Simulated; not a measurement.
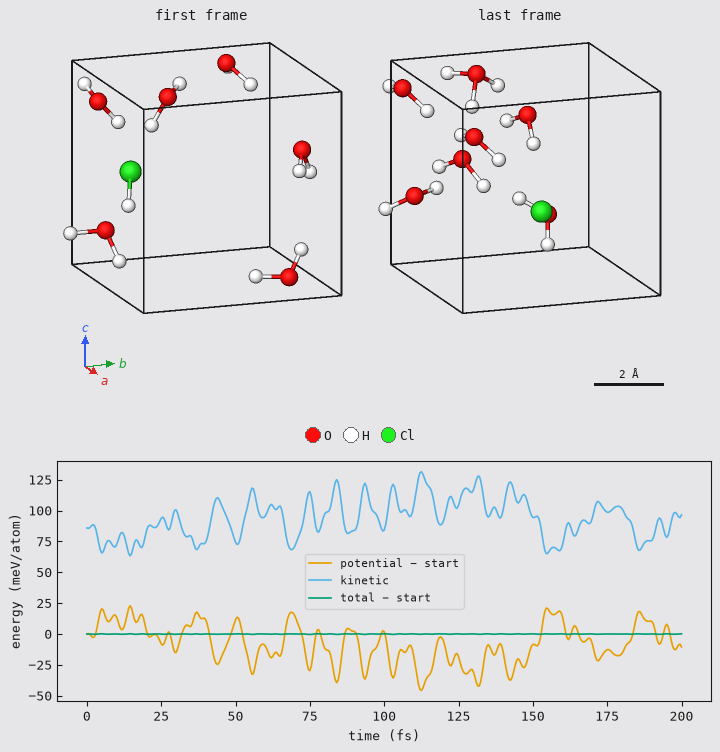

A Born-Oppenheimer molecular dynamics run of a periodic cell with 6 H2O + 1 HCl at 1.039 g/cm³, 200 fs long. It starts from the last geometry of an earlier run, with fresh velocities. The picture is a ball-and-stick view of the simulation cell, seen slightly off an axis.

Method: DFT PBE, scalar-relativistic, plane waves, PAW. Run with plane-wave cutoff 420 eV; k-point mesh 1 × 1 × 1; Fermi-Dirac smearing 0.05 eV; low-accuracy preset; constant energy (NVE); velocities drawn for 700 K; time step 0.5 fs.

Input
```yaml
accuracy: low
crystal:
  lattice:
    - [6.135792, 0.0, 0.0]
    - [0.0, 6.135792, 0.0]
    - [0.0, 0.0, 6.135792]
  atoms:
    - { symbol: O, position: [0.40091789, 0.62940097, 1.02569865] }
    - { symbol: H, position: [0.26327561, 0.68653758, 0.970882] }
    - { symbol: H, position: [0.50079229, 0.71589346, 0.93737543] }
    - { symbol: O, position: [0.08688199, 0.09520748, 0.80817072] }
    - { symbol: H, position: [0.07834343, 0.19932506, 0.69711781] }
    - { symbol: H, position: [-0.06080867, 0.07995496, 0.86073726] }
    - { symbol: O, position: [0.90144197, 0.76580553, 0.08387518] }
    - { symbol: H, position: [0.86737315, 0.83899945, 0.20559969] }
    - { symbol: H, position: [0.85058021, 0.61555926, 0.08887413] }
    - { symbol: O, position: [0.65061251, 0.2430922, 0.95303876] }
    - { symbol: H, position: [0.5293049, 0.34671881, 0.97973562] }
    - { symbol: H, position: [0.60874478, 0.17641509, 0.8094094] }
    - { symbol: O, position: [0.30571323, 1.05388362, 0.2328203] }
    - { symbol: H, position: [0.38794947, 1.0933708, 0.09731826] }
    - { symbol: H, position: [0.30305863, 0.8767285, 0.23235966] }
    - { symbol: O, position: [0.57425535, 0.94968158, 0.61458774] }
    - { symbol: H, position: [0.50335073, 1.01524727, 0.48319056] }
    - { symbol: H, position: [0.69356577, 0.89332825, 0.54375079] }
    - { symbol: Cl, position: [0.9260825, 0.31750333, 0.40642878] }
    - { symbol: H, position: [1.08221611, 0.24978615, 0.28314207] }
basis:
  ecutwfc: 420.0
kpoints:
  mp_grid: { grid: [1, 1, 1] }
hamiltonian:
  xc: pbe
scf:
  occupations: { method: fermi_dirac, width: 0.05 }
  lower_state_search: "off"
md:
  timestep: 0.5
  n_steps: 400
  ensemble: nve
  temperature: 700.0
  initial_velocities: maxwell_boltzmann
  seed: 999759
```

Command:
```bash
dft run input.yaml --threads 1 --pin off --max-ram 3072MiB --backend cpu --events-out ev --progress --plain --runs-dir out
```

Question: How well is the energy conserved, and can the run be trusted?

Answer: The total energy stays between −0.34 and 0.25 meV per atom of its start. A straight-line fit has a slope that amounts to +0.045 meV per atom over 200 fs (under 0.1 % of the mean kinetic energy), and the ripple about it is 0.8 % of the kinetic energy's fluctuation. With a drift under 2 % and a ripple under 7 %, the integration is accurate. Over the second half the temperature averages 796 K (spread ±127 K). The potential energy still changes at the end, so equilibrium isn't shown. The potential energy in the second half lies on average 11.7 meV per atom below the first frame.

Limits of the set-up: the program's low-accuracy preset was used; the periodic images lie only 6.1 Å apart, so the values are limited by the cell's size.

The run took 6.2 min on 1 thread of Arm Neoverse V2 (shared host), peak memory 0.34 GiB.
